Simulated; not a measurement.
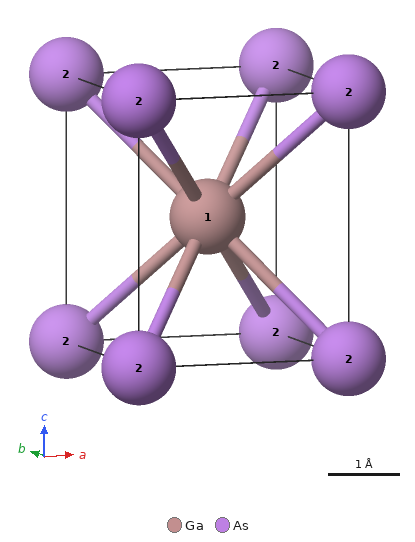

The starting structure (ball-and-stick view of the cell of the calculation, seen slightly off an axis; atoms are numbered from 1 in the order of the input).

**GaAs: geometry relaxation (part 1 of 2)**

GaAs (P4/mmm, 2 atoms in the cell), computed with DFT r2SCAN, scalar-relativistic, plane waves, PAW, no spin polarisation.

The structure was made by swapping elements on the sites of another compound; it need not be a known phase. It belongs to a series of runs on one base structure; here: CuAu (L1_0) type (P4/mmm, No. 123). Figures and captions count atoms from 1; the log counts them from 0 in places.

### The input
```yaml
crystal:
  lattice:
    - [3.1418708757, 0.0, 0.0]
    - [0.0, 3.1418708757, 0.0]
    - [0.0, 0.0, 3.8126168844]
  atoms:
    - { symbol: Ga, position: [0.5, 0.5, 0.5] }
    - { symbol: As, position: [0.0, 0.0, 0.0] }
basis:
  ecutwfc: 500
kpoints:
  mp_grid: { grid: [18, 18, 14] }
hamiltonian:
  xc: r2scan
scf:
  occupations: { method: gaussian, width: 0.1 }
output:
  forces: true
  stress: true
  eigenvalues: true
  write_density: true
  write_potential: true
  elf: true
  volumetric_format: npy
relax:
  adjacent_minimum: "off"
  f_tol: 0.01
  max_steps: 80
  cell: { stress_tol: 0.05 }
```

Launch command:
```bash
dft run input.yaml --threads 1 --pin off --max-ram 3072MiB --backend cpu --events-out ev --progress --plain --runs-dir out
```

### The program's output
```
Engine: dft, aarch64-unknown-linux-gnu
Pseudopotentials: kind: paw
Pseudopotential: Ga, paw, valence charge 13, recommended cutoff 500 eV (meta_gga), Ga.paw
Pseudopotential: As, paw, valence charge 15, recommended cutoff 500 eV (meta_gga), As.paw
Functional definition: r2SCAN
  parameter k0 = 0.174
  parameter k1 = 0.065
  parameter a1 = 4.9479
  exchange = r2scan_x(k0 = k0, k1 = k1, a1 = a1)
  correlation = r2scan_c
Crystal: 2 atoms, lattice volume = 37.636 Å³
Basis set: ecut = 500 eV, 953 PW (Γ), exchange–correlation on 96×96×120 points (64 copies of the dense FFT grid, shifted against one another)
Bands: 18, of which v1, the nominal top of the filled ones, is band 14 counted from 1 (13 counted from 0)
Symmetry: 16 space group operations
Space group: P4/mmm (ITA 123), of the structure as read, at distance tolerance 3.4e-5 Å
k-points: 440 of 4536
Non-local potential: Ga, projectors of the file, l = 0: 2, l = 1: 2, l = 2: 3, l = 3: 1
Non-local potential: As, projectors of the file, l = 0: 2, l = 1: 2, l = 2: 3, l = 3: 1
PAW form: soft (Blöchl's): semilocal exchange-correlation on the pseudo side does not see the compensation charge
PAW frozen core: Ga, regenerated for the run's functional (the file was generated under x = pbe(κ = 0.804, μ = 0.2195149727645171), c = pbe(β = 0.06672455060314922))
PAW frozen core: As, regenerated for the run's functional (the file was generated under x = pbe(κ = 0.804, μ = 0.2195149727645171), c = pbe(β = 0.06672455060314922))
PAW one-centre angular grid: Ga, 590 points (default); XC on 160 Gauss nodes
PAW one-centre angular grid: As, 590 points (default); XC on 160 Gauss nodes
Initial density: superposition of atomic densities (neutral atoms: chi_scale 0, normalization atom), corrected by the library's trained network
Initial wavefunctions: pseudopotential atomic-orbital guess
Functional: x = r2scan, c = r2scan; τ floored in thin density (d = 2e-4 eV/Å³)
SCF iter   1: F=—  HF=-8654.172378 eV  |F-HF|=—  |Δ(HF+E_count)|=         —  Δρ=8.50e-3  dr2=1.55e-2  dr2_τ=6.62e-4  ethr=1.77e-3  ⟨swp⟩=5.0  Hψ=76702  notcnv=0  defer=65
automatic band count: the SCF goes on with 22 bands, as 18 were too few: the levels above may hold too much charge
preconditioner: auto → Kerker (q_TF=auto, 2.597 Å⁻¹)  [metal: Δε(μ)=0.005 eV  Ē_g=19.830 eV  σ=0.100 eV  W_gap=0.03  n_scr=14 (ndim 8)  ℏωp=25.7 eV  f_vac=0.000  D(μ)=0.77/eV (n_scr^D=2)]
SCF iter   2: F=—  HF=-8654.187703 eV  |F-HF|=—  |Δ(HF+E_count)|=   1.53e-2  Δρ=3.25e-3  dr2=5.98e-3  dr2_τ=4.47e-5  ethr=5.53e-5  ⟨swp⟩=2.0  Hψ=21676  notcnv=0  defer=1186
SCF iter   3: F=—  HF=-8654.187995 eV  |F-HF|=—  |Δ(HF+E_count)|=   2.92e-4  Δρ=2.33e-3  dr2=2.78e-3  dr2_τ=8.95e-6  ethr=2.14e-5  ⟨swp⟩=1.7  Hψ=11093  notcnv=0  defer=1186
SCF iter   4: F=—  HF=-8654.188276 eV  |F-HF|=—  |Δ(HF+E_count)|=   2.81e-4  Δρ=7.09e-4  dr2=2.22e-4  dr2_τ=2.09e-6  ethr=9.92e-6  ⟨swp⟩=3.0  Hψ=14718  notcnv=0  defer=1186
SCF iter   5: F=—  HF=-8654.188300 eV  |F-HF|=—  |Δ(HF+E_count)|=   2.40e-5  Δρ=3.45e-4  dr2=2.72e-5  dr2_τ=3.31e-7  ethr=7.94e-7  ⟨swp⟩=2.0  Hψ=14654  notcnv=0  defer=1186
SCF iter   6: F=—  HF=-8654.188326 eV  |F-HF|=—  |Δ(HF+E_count)|=   2.64e-5  Δρ=9.21e-5  dr2=4.90e-6  dr2_τ=3.48e-8  ethr=9.73e-8  ⟨swp⟩=2.7  Hψ=14590  notcnv=0  defer=1186
SCF iter   7: F=—  HF=-8654.188331 eV  |F-HF|=—  |Δ(HF+E_count)|=   4.58e-6  Δρ=2.63e-5  dr2=5.29e-7  dr2_τ=3.41e-9  ethr=1.75e-8  ⟨swp⟩=2.0  Hψ=10606  notcnv=0  defer=1186
SCF iter   8: F=-8654.188331 eV  HF=-8654.188331 eV  |F-HF|=1.12e-9  |Δ(HF+E_count)|=   6.07e-8  Δρ=5.69e-6  dr2=2.05e-8  dr2_τ=1.38e-10  ethr=3.57e-10  ⟨swp⟩=11.6  Hψ=67024  notcnv=0
SCF 1 converged in 8 iterations: F = -8654.188331 eV  dr2 = 2.05e-8
  greatest PAW one-centre occupation: 0.999 electrons in one spin orbital (limit 2), on the As atom at site 1 (counted from 0), in its partial waves of l = 2
relax step   1: F+E_penalty+E_count = -8654.18833095 eV  Δ(F+E_penalty+E_count) = +0.000e0 eV  max|allowed force component| = 9.861e-32 eV/Å  Δτ_max = 0.0000 Å  P = +0.066 GPa  Ω = 37.636 Å³  (8 SCF iters, dr2 threshold 1.00e-7 eV, accepted)
Crystal: 2 atoms, lattice volume = 37.713 Å³
Basis set: ecut = 500 eV, 945 PW (Γ), exchange–correlation on 96×96×120 points (64 copies of the dense FFT grid, shifted against one another)
Bands: 22, of which v1, the nominal top of the filled ones, is band 14 counted from 1 (13 counted from 0)
Initial density: handed on by an earlier stage of this run
Initial wavefunctions: those handed on with the density
iter 1 solved again at ethr=2.23e-6 eV; its pass at ethr=3.10e-3 eV (dr2=6.25e-4 eV) is discarded
SCF iter   1: F=—  HF=-8654.191119 eV  |F-HF|=—  |Δ(HF+E_count)|=         —  Δρ=1.05e-3  dr2=6.40e-4  dr2_τ=5.28e-4  ethr=2.23e-6  ⟨swp⟩=2.0  Hψ=58324  notcnv=0
preconditioner: auto → Kerker (q_TF=auto, 2.596 Å⁻¹)  [metal: Δε(μ)=0.016 eV  Ē_g=19.718 eV  σ=0.100 eV  W_gap=0.09  n_scr=14 (ndim 8)  ℏωp=25.7 eV  f_vac=0.000  D(μ)=0.92/eV (n_scr^D=6)]
SCF iter   2: F=—  HF=-8654.193021 eV  |F-HF|=—  |Δ(HF+E_count)|=   1.90e-3  Δρ=5.77e-4  dr2=1.37e-4  dr2_τ=8.65e-7  ethr=2.23e-6  ⟨swp⟩=2.0  Hψ=12635  notcnv=0
SCF iter   3: F=—  HF=-8654.193060 eV  |F-HF|=—  |Δ(HF+E_count)|=   3.92e-5  Δρ=2.30e-4  dr2=3.83e-5  dr2_τ=1.58e-7  ethr=4.89e-7  ⟨swp⟩=2.2  Hψ=13399  notcnv=0
SCF iter   4: F=—  HF=-8654.193062 eV  |F-HF|=—  |Δ(HF+E_count)|=   2.48e-6  Δρ=9.14e-5  dr2=5.28e-6  dr2_τ=3.25e-8  ethr=1.37e-7  ⟨swp⟩=2.0  Hψ=13298  notcnv=0
SCF iter   5: F=—  HF=-8654.193063 eV  |F-HF|=—  |Δ(HF+E_count)|=   9.46e-7  Δρ=6.25e-5  dr2=1.78e-6  dr2_τ=9.55e-9  ethr=1.89e-8  ⟨swp⟩=2.0  Hψ=13137  notcnv=0
SCF iter   6: F=—  HF=-8654.193064 eV  |F-HF|=—  |Δ(HF+E_count)|=   6.94e-7  Δρ=2.58e-5  dr2=4.19e-7  dr2_τ=2.58e-9  ethr=6.34e-9  ⟨swp⟩=3.0  Hψ=15832  notcnv=0
SCF iter   7: F=-8654.193064 eV  HF=-8654.193064 eV  |F-HF|=1.03e-8  |Δ(HF+E_count)|=   3.86e-8  Δρ=1.22e-5  dr2=9.34e-8  dr2_τ=4.18e-10  ethr=7.14e-10  ⟨swp⟩=8.5  Hψ=60221  notcnv=0
SCF 2 converged in 7 iterations: F = -8654.193064 eV  dr2 = 9.34e-8
relax step   2: F+E_penalty+E_count = -8654.19306401 eV  Δ(F+E_penalty+E_count) = -4.733e-3 eV  max|allowed force component| = 3.353e-30 eV/Å  Δτ_max = 0.0000 Å  P = -0.270 GPa  Ω = 37.713 Å³  energy of the carried Pulay correction = -2.243e-5 eV  (7 SCF iters, dr2 threshold 2.00e-7 eV, accepted)
Crystal: 2 atoms, lattice volume = 36.942 Å³
iter 1 solved again at ethr=3.88e-6 eV; its pass at ethr=3.10e-3 eV (dr2=1.09e-3 eV) is discarded
SCF iter   1: F=—  HF=-8654.187670 eV  |F-HF|=—  |Δ(HF+E_count)|=         —  Δρ=1.97e-3  dr2=1.10e-3  dr2_τ=2.60e-3  ethr=3.88e-6  ⟨swp⟩=2.3  Hψ=69868  notcnv=0
preconditioner: auto → none  [metal: Δε(μ)=0.011 eV  Ē_g=19.900 eV  σ=0.100 eV  W_gap=0.06  n_scr=6 (ndim 8)  ℏωp=25.9 eV  f_vac=0.000  D(μ)=1.04/eV (n_scr^D=6)]
SCF iter   2: F=—  HF=-8654.197718 eV  |F-HF|=—  |Δ(HF+E_count)|=   1.00e-2  Δρ=1.13e-3  dr2=3.31e-4  dr2_τ=3.19e-6  ethr=3.88e-6  ⟨swp⟩=2.0  Hψ=16820  notcnv=0
SCF iter   3: F=—  HF=-8654.197841 eV  |F-HF|=—  |Δ(HF+E_count)|=   1.23e-4  Δρ=5.25e-4  dr2=5.42e-5  dr2_τ=1.09e-6  ethr=1.18e-6  ⟨swp⟩=2.0  Hψ=11735  notcnv=0
SCF iter   4: F=—  HF=-8654.197884 eV  |F-HF|=—  |Δ(HF+E_count)|=   4.31e-5  Δρ=1.56e-4  dr2=7.08e-6  dr2_τ=9.99e-8  ethr=1.94e-7  ⟨swp⟩=2.1  Hψ=14806  notcnv=0
SCF iter   5: F=—  HF=-8654.197890 eV  |F-HF|=—  |Δ(HF+E_count)|=   6.35e-6  Δρ=3.98e-5  dr2=7.24e-7  dr2_τ=5.78e-9  ethr=2.53e-8  ⟨swp⟩=2.2  Hψ=14507  notcnv=0
SCF iter   6: F=-8654.197891 eV  HF=-8654.197891 eV  |F-HF|=3.06e-8  |Δ(HF+E_count)|=   2.67e-7  Δρ=1.92e-5  dr2=1.20e-7  dr2_τ=1.23e-9  ethr=7.14e-10  ⟨swp⟩=11.4  Hψ=82794  notcnv=0
SCF 3 converged in 6 iterations: F = -8654.197891 eV  dr2 = 1.20e-7
  Residual-converged pass: ⟨swp⟩=1.0  Hψ=11443  notcnv=0  max |occ|·‖R‖ = 7.1e-9 eV (tolerance 1.0e-8 eV)  dr2=1.20e-7  dr2_τ=1.23e-9  dr2_onsite=2.07e-8  max |Δocc| = 1.5e-9
relax step   3: F+E_penalty+E_count = -8654.19789074 eV  Δ(F+E_penalty+E_count) = -4.827e-3 eV  max|allowed force component| = 1.006e-29 eV/Å  Δτ_max = 0.0000 Å  P = +0.736 GPa  Ω = 36.942 Å³  energy of the carried Pulay correction = +1.806e-4 eV  (6 SCF iters, dr2 threshold 2.00e-7 eV, accepted)
Crystal: 2 atoms, lattice volume = 37.128 Å³
iter 1 solved again at ethr=4.20e-6 eV; its pass at ethr=3.10e-3 eV (dr2=1.18e-3 eV) is discarded
SCF iter   1: F=—  HF=-8654.196055 eV  |F-HF|=—  |Δ(HF+E_count)|=         —  Δρ=1.72e-3  dr2=1.22e-3  dr2_τ=1.03e-3  ethr=4.20e-6  ⟨swp⟩=2.7  Hψ=71975  notcnv=0
preconditioner: auto → none  [metal: Δε(μ)=0.006 eV  Ē_g=19.872 eV  σ=0.100 eV  W_gap=0.03  n_scr=6 (ndim 8)  ℏωp=25.9 eV  f_vac=0.000  D(μ)=1.12/eV (n_scr^D=6)]
SCF iter   2: F=—  HF=-8654.200473 eV  |F-HF|=—  |Δ(HF+E_count)|=   4.42e-3  Δρ=8.59e-4  dr2=1.92e-4  dr2_τ=2.30e-6  ethr=4.20e-6  ⟨swp⟩=2.0  Hψ=12904  notcnv=0
SCF iter   3: F=—  HF=-8654.200575 eV  |F-HF|=—  |Δ(HF+E_count)|=   1.02e-4  Δρ=4.23e-4  dr2=4.12e-5  dr2_τ=4.86e-7  ethr=6.86e-7  ⟨swp⟩=2.1  Hψ=13488  notcnv=0
SCF iter   4: F=—  HF=-8654.200621 eV  |F-HF|=—  |Δ(HF+E_count)|=   4.55e-5  Δρ=1.19e-4  dr2=4.15e-6  dr2_τ=6.45e-8  ethr=1.47e-7  ⟨swp⟩=2.0  Hψ=14028  notcnv=0
SCF iter   5: F=-8654.200624 eV  HF=-8654.200624 eV  |F-HF|=1.71e-7  |Δ(HF+E_count)|=   3.35e-6  Δρ=2.68e-5  dr2=1.92e-7  dr2_τ=3.60e-9  ethr=7.14e-10  ⟨swp⟩=10.6  Hψ=90333  notcnv=0
SCF 4 converged in 5 iterations: F = -8654.200624 eV  dr2 = 1.92e-7
relax step   4: F+E_penalty+E_count = -8654.20062410 eV  Δ(F+E_penalty+E_count) = -2.733e-3 eV  max|allowed force component| = 4.930e-32 eV/Å  Δτ_max = 0.0000 Å  P = +0.253 GPa  Ω = 37.128 Å³  energy of the carried Pulay correction = +1.278e-4 eV  (5 SCF iters, dr2 threshold 2.00e-7 eV, accepted)
Crystal: 2 atoms, lattice volume = 37.145 Å³
iter 1 solved again at ethr=3.96e-6 eV; its pass at ethr=3.10e-3 eV (dr2=1.11e-3 eV) is discarded
SCF iter   1: F=—  HF=-8654.195176 eV  |F-HF|=—  |Δ(HF+E_count)|=         —  Δρ=1.81e-3  dr2=1.15e-3  dr2_τ=1.11e-3  ethr=3.96e-6  ⟨swp⟩=3.3  Hψ=76458  notcnv=0
preconditioner: auto → none  [metal: Δε(μ)=0.003 eV  Ē_g=19.885 eV  σ=0.100 eV  W_gap=0.01  n_scr=6 (ndim 8)  ℏωp=25.8 eV  f_vac=0.000  D(μ)=0.97/eV (n_scr^D=6)]
SCF iter   2: F=—  HF=-8654.199757 eV  |F-HF|=—  |Δ(HF+E_count)|=   4.58e-3  Δρ=8.89e-4  dr2=1.64e-4  dr2_τ=1.27e-6  ethr=3.96e-6  ⟨swp⟩=2.0  Hψ=13276  notcnv=0
SCF iter   3: F=—  HF=-8654.199916 eV  |F-HF|=—  |Δ(HF+E_count)|=   1.59e-4  Δρ=3.37e-4  dr2=2.42e-5  dr2_τ=2.74e-7  ethr=5.86e-7  ⟨swp⟩=2.1  Hψ=13555  notcnv=0
SCF iter   4: F=—  HF=-8654.199954 eV  |F-HF|=—  |Δ(HF+E_count)|=   3.81e-5  Δρ=4.12e-5  dr2=5.67e-7  dr2_τ=1.23e-8  ethr=8.64e-8  ⟨swp⟩=2.4  Hψ=15064  notcnv=0
SCF iter   5: F=-8654.199955 eV  HF=-8654.199955 eV  |F-HF|=8.53e-8  |Δ(HF+E_count)|=   5.88e-7  Δρ=1.50e-5  dr2=8.30e-8  dr2_τ=1.10e-9  ethr=7.14e-10  ⟨swp⟩=13.3  Hψ=96670  notcnv=0
SCF 5 converged in 5 iterations: F = -8654.199955 eV  dr2 = 8.30e-8
  Residual-converged pass: ⟨swp⟩=1.0  Hψ=11451  notcnv=0  max |occ|·‖R‖ = 7.1e-9 eV (tolerance 1.0e-8 eV)  dr2=8.30e-8  dr2_τ=1.10e-9  dr2_onsite=1.98e-8  max |Δocc| = 3.5e-10
relax step   5: F+E_penalty+E_count = -8654.19995481 eV  Δ(F+E_penalty+E_count) = +6.693e-4 eV  max|allowed force component| = 3.254e-30 eV/Å  Δτ_max = 0.0000 Å  P = +0.149 GPa  Ω = 37.145 Å³  energy of the carried Pulay correction = +1.206e-4 eV  (5 SCF iters, dr2 threshold 2.00e-7 eV, rejected (line search))
Crystal: 2 atoms, lattice volume = 37.243 Å³
iter 1 solved again at ethr=1.60e-6 eV; its pass at ethr=3.10e-3 eV (dr2=4.48e-4 eV) is discarded
SCF iter   1: F=—  HF=-8654.199262 eV  |F-HF|=—  |Δ(HF+E_count)|=         —  Δρ=1.07e-3  dr2=4.26e-4  dr2_τ=3.61e-4  ethr=1.60e-6  ⟨swp⟩=3.1  Hψ=68894  notcnv=0
preconditioner: auto → none  [metal: Δε(μ)=0.018 eV  Ē_g=19.862 eV  σ=0.100 eV  W_gap=0.10  n_scr=6 (ndim 8)  ℏωp=25.8 eV  f_vac=0.000  D(μ)=1.06/eV (n_scr^D=6)]
SCF iter   2: F=—  HF=-8654.200867 eV  |F-HF|=—  |Δ(HF+E_count)|=   1.61e-3  Δρ=5.17e-4  dr2=6.10e-5  dr2_τ=5.36e-7  ethr=1.52e-6  ⟨swp⟩=2.0  Hψ=12982  notcnv=0
SCF iter   3: F=—  HF=-8654.200910 eV  |F-HF|=—  |Δ(HF+E_count)|=   4.23e-5  Δρ=2.25e-4  dr2=1.17e-5  dr2_τ=1.38e-7  ethr=2.18e-7  ⟨swp⟩=2.1  Hψ=14688  notcnv=0
SCF iter   4: F=—  HF=-8654.200924 eV  |F-HF|=—  |Δ(HF+E_count)|=   1.43e-5  Δρ=7.11e-5  dr2=2.46e-6  dr2_τ=2.92e-8  ethr=4.17e-8  ⟨swp⟩=2.2  Hψ=15185  notcnv=0
SCF iter   5: F=—  HF=-8654.200923 eV  |F-HF|=—  |Δ(HF+E_count)|=   5.75e-7  Δρ=1.37e-5  dr2=5.83e-8  dr2_τ=6.11e-10  ethr=8.80e-9  ⟨swp⟩=2.4  Hψ=15509  notcnv=0
SCF iter   6: F=—  HF=-8654.200924 eV  |F-HF|=—  |Δ(HF+E_count)|=   1.36e-7  Δρ=5.31e-6  dr2=7.89e-9  dr2_τ=1.36e-10  ethr=2.08e-10  ⟨swp⟩=2.4  Hψ=16792  notcnv=0
SCF iter   7: F=—  HF=-8654.200924 eV  |F-HF|=—  |Δ(HF+E_count)|=   1.31e-8  Δρ=1.15e-6  dr2=5.15e-10  dr2_τ=4.47e-12  ethr=2.82e-11  ⟨swp⟩=2.7  Hψ=18080  notcnv=0
SCF iter   8: F=—  HF=-8654.200924 eV  |F-HF|=—  |Δ(HF+E_count)|=  3.44e-10  Δρ=4.10e-7  dr2=5.64e-11  dr2_τ=4.78e-13  ethr=1.84e-12  ⟨swp⟩=2.2  Hψ=14515  notcnv=0
SCF iter   9: F=-8654.200924 eV  HF=-8654.200924 eV  |F-HF|=0.00e0  |Δ(HF+E_count)|=  7.28e-11  Δρ=3.51e-8  dr2=4.14e-13  dr2_τ=8.71e-15  ethr=1.00e-12  ⟨swp⟩=6.9  Hψ=45667  notcnv=0
SCF 6 converged in 9 iterations: F = -8654.200924 eV  dr2 = 4.14e-13
relax step   6: F+E_penalty+E_count = -8654.20092363 eV  Δ(F+E_penalty+E_count) = -2.995e-4 eV  max|allowed force component| = 1.528e-30 eV/Å  Δτ_max = 0.0000 Å  P = +0.008 GPa  Ω = 37.243 Å³  energy of the carried Pulay correction = +9.565e-5 eV  (9 SCF iters, accepted)
Crystal: 2 atoms, lattice volume = 37.264 Å³
iter 1 solved again at ethr=1.96e-7 eV; its pass at ethr=3.10e-3 eV (dr2=5.50e-5 eV) is discarded
SCF iter   1: F=—  HF=-8654.200741 eV  |F-HF|=—  |Δ(HF+E_count)|=         —  Δρ=3.30e-4  dr2=3.82e-5  dr2_τ=4.58e-5  ethr=1.96e-7  ⟨swp⟩=3.7  Hψ=63585  notcnv=0
preconditioner: auto → none  [metal: Δε(μ)=0.002 eV  Ē_g=19.858 eV  σ=0.100 eV  W_gap=0.01  n_scr=6 (ndim 8)  ℏωp=25.8 eV  f_vac=0.000  D(μ)=1.08/eV (n_scr^D=6)]
SCF iter   2: F=—  HF=-8654.200941 eV  |F-HF|=—  |Δ(HF+E_count)|=   2.00e-4  Δρ=1.69e-4  dr2=5.95e-6  dr2_τ=4.64e-8  ethr=1.36e-7  ⟨swp⟩=2.0  Hψ=13547  notcnv=0
SCF iter   3: F=—  HF=-8654.200945 eV  |F-HF|=—  |Δ(HF+E_count)|=   4.19e-6  Δρ=7.02e-5  dr2=1.03e-6  dr2_τ=1.10e-8  ethr=2.12e-8  ⟨swp⟩=2.0  Hψ=14564  notcnv=0
SCF iter   4: F=—  HF=-8654.200946 eV  |F-HF|=—  |Δ(HF+E_count)|=   1.57e-6  Δρ=8.09e-6  dr2=3.81e-8  dr2_τ=4.95e-10  ethr=3.69e-9  ⟨swp⟩=2.4  Hψ=14289  notcnv=0
SCF iter   5: F=-8654.200946 eV  HF=-8654.200946 eV  |F-HF|=1.74e-9  |Δ(HF+E_count)|=   7.12e-9  Δρ=3.45e-6  dr2=5.62e-9  dr2_τ=5.37e-11  ethr=9.30e-11  ⟨swp⟩=10.6  Hψ=74223  notcnv=0
SCF 7 converged in 5 iterations: F = -8654.200946 eV  dr2 = 5.62e-9
relax step   7: F+E_penalty+E_count = -8654.20094629 eV  Δ(F+E_penalty+E_count) = -2.265e-5 eV  max|allowed force component| = 6.705e-30 eV/Å  Δτ_max = 0.0000 Å  P = -0.011 GPa  Ω = 37.264 Å³  energy of the carried Pulay correction = +9.062e-5 eV  (5 SCF iters, dr2 threshold 2.60e-8 eV, accepted)
Crystal: 2 atoms, lattice volume = 37.254 Å³
iter 1 solved again at ethr=2.94e-8 eV; its pass at ethr=3.10e-3 eV (dr2=8.23e-6 eV) is discarded
```

The r2SCAN cell relaxation behind this (2 atoms in its input) needed 6.1 min (wall time) on one thread of Arm Neoverse V2, with a peak memory of 0.73 GiB. The host was shared, and the program was a development build.
